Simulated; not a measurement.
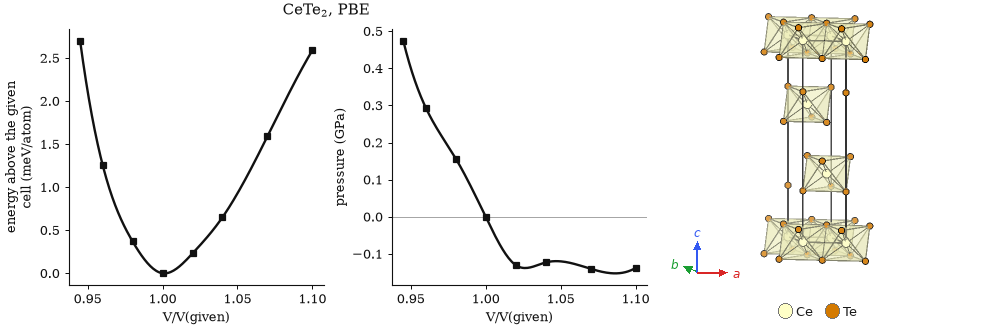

The figure shows the energy above the given cell and pressure against V/V(given) for CeTe₂, space group R-3m (No. 166) (cell built by us, not taken from a database). The conventional cell is drawn beside the plot.

Cell as given: a = 7.485 Å, b = 7.485 Å, c = 7.485 Å, α = 35.19°, β = 35.19°, γ = 35.19°; 3 atoms.

Method: plane-wave density functional theory, PAW datasets, Gaussian smearing 0.05 eV: equation of state, the given cell scaled in volume with shape and atoms relaxed at each volume (as far as symmetry leaves them free). Level: PBE, no spin polarisation.

- PAW set: soft_2
- wave cutoff: 420 eV
- k mesh: 10×10×10

V(given) is 41.46 Å³/atom.

Tabulate the plotted points.

| V/V(given) | energy above the given cell (meV/atom) | pressure (GPa) |
| --- | --- | --- |
| 0.945 | 2.70 | 0.474 |
| 0.960 | 1.26 | 0.294 |
| 0.980 | 0.37 | 0.157 |
| 1.000 | 0.00 | 0.000 |
| 1.020 | 0.23 | −0.130 |
| 1.040 | 0.65 | −0.123 |
| 1.070 | 1.59 | −0.140 |
| 1.100 | 2.59 | −0.138 |

Caveats: no dispersion term, layers or molecules are underbound; no fit given, since scatter or the place of the minimum failed its tests.

Wall-clock times with 3 atoms in the input, where recorded: PBE single point, 75 s; PBE fixed-volume relaxation (7 runs), 59 s to 1.7 min each. They ran on 2 threads of Arm Neoverse V1. Each time covers all that its run computed. The hosts were shared, and the program was a development build.
